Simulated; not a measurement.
```
Ga In P
1.0
   -13.17529    0.00000   -0.00800
     0.00000    3.96980    0.00000
     1.19364    0.00000   -6.78660
Ga In P
6 2 8
Direct
  0.50253 0.50000 0.00550
  0.00253 0.00000 0.00550
  0.99755 0.50000 0.49450
  0.49755 0.00000 0.49450
  0.74960 0.00000 0.25024
  0.24960 0.50000 0.25024
  0.75074 0.50000 0.75075
  0.25074 0.00000 0.75075
  0.94810 0.50000 0.81617
  0.44810 0.00000 0.81617
  0.93450 0.00000 0.31119
  0.43450 0.50000 0.31119
  0.68631 0.50000 0.07750
  0.18631 0.00000 0.07750
  0.68067 0.00000 0.54415
  0.18067 0.50000 0.54415
```

Space group Cm; started from the ordered alloy on zincblende lattice prototype, which need not be the ambient phase.

Level of theory: DFT, PBE, plane waves, PAW.

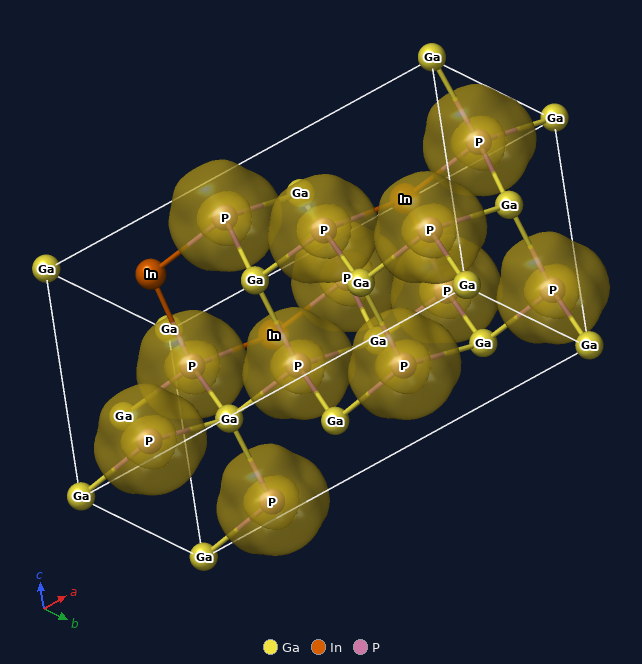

InGa$_{3}$P$_{4}$. Isosurface of the ELF at 0.65 (yellow), seen at an oblique angle. Core shells and regions of very low density are left out. Sticks mark near contacts.

In a PAW calculation such maps are meaningful between the atoms, not at the nuclei.

Where are the electrons localised?

The surface consists of eight regions on P in which the atom's valence shell and bonds are merged, counted in one cell of 16 atoms. Regions shared between cells count once.

Values along some short contacts:
Ga–P (2.36 Å): the ELF peaks at about 0.90 between the atoms, as expected for localised, covalent bonding. In–P (2.52 Å): the ELF peaks at about 0.90 in the valence shell of P, 0.9 Å from its nucleus, and is about 0.55 at the midpoint.

Timing: the PBE relaxation behind this (8 atoms in its input) needed 96 s of wall time on 2 threads of AMD EPYC 7R13 (Zen 3), with a peak memory of 0.78 GiB. Command: `dft run input.yaml --threads 2 --pin off --max-ram 29491MiB --backend cpu --events-out ev --progress --plain --runs-dir out`. The host was shared with other jobs. The program was a development build.
